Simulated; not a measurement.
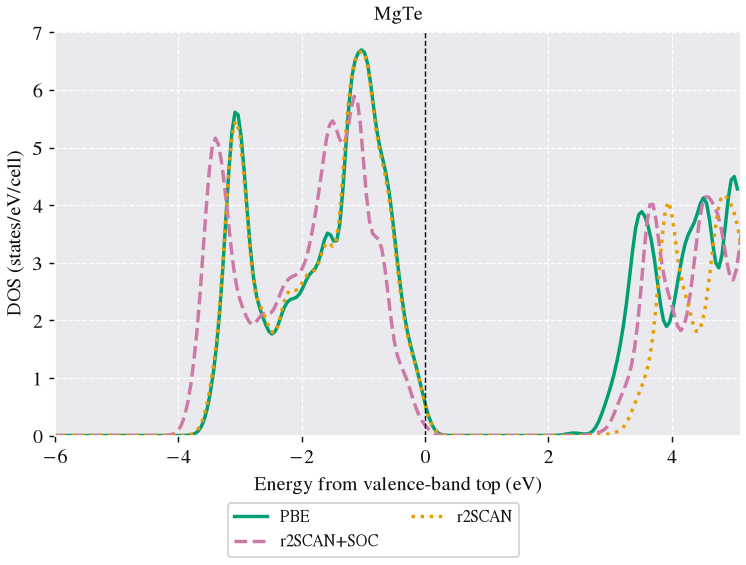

Total densities of states of MgTe, space group P6_3mc (No. 186), 4 atoms in the cell, wurtzite type, epitaxial (xy) strain −3.0%, by three methods on the same cell. The curves are built from the levels of the k mesh with Gaussians 0.3 eV wide, which also blur the band edges. Each is counted from its own valence-band top.

**How do the methods compare?**

PBE gives a gap of 2.42 eV, r2SCAN+SOC gives a gap of 2.85 eV and r2SCAN gives a gap of 3.11 eV.

Settings. PBE: DFT, PBE, plane waves, PAW, no spin polarisation, 6×6×4 k mesh, 420 eV cutoff, Fermi-Dirac smearing of 0.02 eV. r2SCAN+SOC: DFT, r2SCAN with spin-orbit coupling, plane waves, PAW, 6×6×4 k mesh, 500 eV cutoff. r2SCAN: DFT, r2SCAN, plane waves, PAW, no spin polarisation, 6×6×4 k mesh, 500 eV cutoff.

Run times: 3 timed runs behind this (inputs of 4 atoms) took 3.3 to 13 s of wall time each, on 2 threads of AMD EPYC 7R13 (Zen 3), plus one NVIDIA H100 GPU for one of the runs. The hosts were shared, so the times are rough. The program was a development build.
